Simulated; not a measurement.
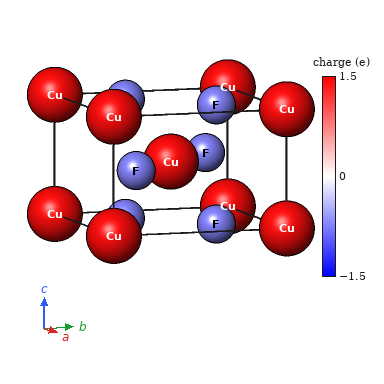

Spheres-only drawing of the structure, looking slightly off an axis. The edges of the simulation cell are marked. The atoms of this CuF₂ cell are coloured by their Bader charge.

All computed values are from DFT, PAW plane waves, PBEsol+U. Settings: 420 eV cutoff, k-points on a 5×5×7 grid, Fermi-Dirac smearing of 0.03 eV, U_eff = 6.37 eV on Cu d, collinear spins. The state is ferromagnetic. The pressure of the cell is -10 GPa.

Question: Describe the charge distribution among the elements.

Answer: Most positive: Cu; most negative: F. Charges: about Cu +1.4 e; F -0.7 e.

The geometry is that of a generated cell, made by putting these elements into a known structure type (the compound may or may not exist in this form), without relaxation. It was the input of a calculation with the program.

At this level of theory the cell isn't at rest (stretched, at -10 GPa), so its distances can differ from those at equilibrium, the more so the softer the solid, and its magnetic state may change on relaxation.

The run behind this (6 atoms in its input) took 93 s of wall time on one thread (processor not recorded). The program was a development build.
